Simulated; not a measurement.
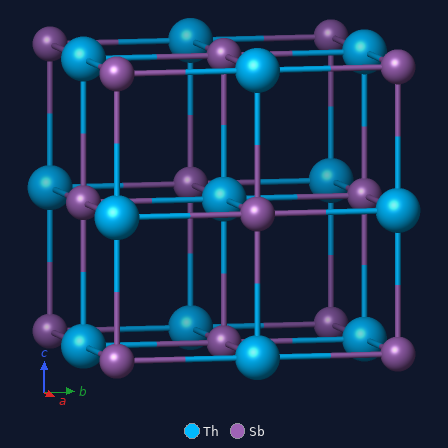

System: ThSb, space group Fm-3m (No. 225) (cell built by us, not taken from a database). The picture shows the conventional cell.

Input of the run:
```
crystal:
  lattice:
    - [0.0, 3.1474077527, 3.1474077527]
    - [3.1474077527, 0.0, 3.1474077527]
    - [3.1474077527, 3.1474077527, 0.0]
  atoms:
    - { symbol: Th, position: [0.5, 0.5, 0.5] }
    - { symbol: Sb, position: [0.0, 0.0, 0.0] }
basis:
  ecutwfc: 420
  ecutrho_ratio: 4
kpoints:
  mp_grid: { grid: [10, 10, 10] }
hamiltonian:
  xc: pbesol
scf:
  occupations: { method: gaussian, width: 0.15 }
output: {}
phonons:
  method: fd
  supercell: [2, 2, 2]
  qpath:
    path:
      - [[0.0, 0.0, 0.0], [0.5, 0.0, 0.5], [0.625, 0.25, 0.625]]
      - [[0.375, 0.375, 0.75], [0.0, 0.0, 0.0], [0.5, 0.5, 0.5], [0.5, 0.25, 0.75], [0.5, 0.0, 0.5]]
    npoints: 6
  temperatures: { t_min: 0, t_max: 1000, t_step: 100 }
```

Command:
```bash
dft run input.yaml --threads 4 --pin off --max-ram 8192MiB --backend cpu --events-out ev --progress --plain --runs-dir out
```

Calculation: plane-wave density functional theory, PAW datasets, Gaussian smearing 0.15 eV: harmonic lattice thermodynamics at fixed volume from displacements in the supercell given; kB is Boltzmann's constant. Level: PBEsol, no spin polarisation.

```tsv
setting	value
PAW set	soft_2
wave cutoff	420 eV
k mesh of unit cell	10×10×10
supercell	(2, 2, 2)
```

Describe the result: the phonon free energy and phonon entropy against temperature. The temperature takes the values 100, 200, 300, 400, 500, 600, 700, 800, 900, 1000 K.

The phonon free energy falls from 10 meV/atom at temperature 100 K to −520 meV/atom at 1000 K. The phonon entropy rises from 2.434 kB/atom at temperature 100 K to 9.039 kB/atom at 1000 K. The zero point phonon energy is 19.5 meV/atom.

```json
{"temperature (K)": "100", "phonon free energy (meV/atom)": "10", "phonon entropy (kB/atom)": "2.434"}
{"temperature (K)": "200", "phonon free energy (meV/atom)": "-19", "phonon entropy (kB/atom)": "4.289"}
{"temperature (K)": "300", "phonon free energy (meV/atom)": "-62", "phonon entropy (kB/atom)": "5.461"}
{"temperature (K)": "400", "phonon free energy (meV/atom)": "-113", "phonon entropy (kB/atom)": "6.308"}
{"temperature (K)": "500", "phonon free energy (meV/atom)": "-170", "phonon entropy (kB/atom)": "6.970"}
{"temperature (K)": "600", "phonon free energy (meV/atom)": "-232", "phonon entropy (kB/atom)": "7.512"}
{"temperature (K)": "700", "phonon free energy (meV/atom)": "-299", "phonon entropy (kB/atom)": "7.972"}
{"temperature (K)": "800", "phonon free energy (meV/atom)": "-370", "phonon entropy (kB/atom)": "8.371"}
{"temperature (K)": "900", "phonon free energy (meV/atom)": "-443", "phonon entropy (kB/atom)": "8.724"}
{"temperature (K)": "1000", "phonon free energy (meV/atom)": "-520", "phonon entropy (kB/atom)": "9.039"}
```

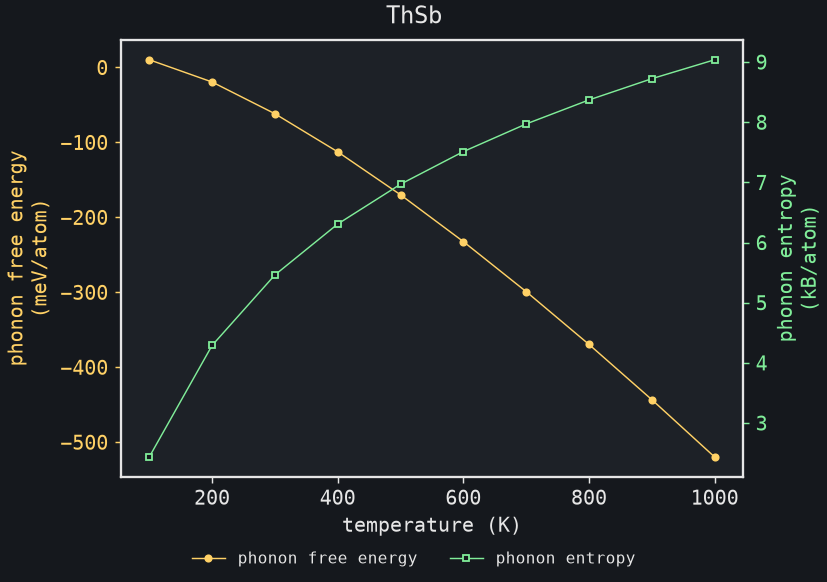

Keep in mind: a metal or a gap under 0.1 eV, low and unstable modes depend on mesh and smearing.

A run of the PBEsol phonon calculation behind this took 56 s (wall time) on 4 threads of AMD EPYC 7B13 (Zen 3), with a peak memory of 2.4 GiB. The host was shared, so the time is rough. The program was a development build.
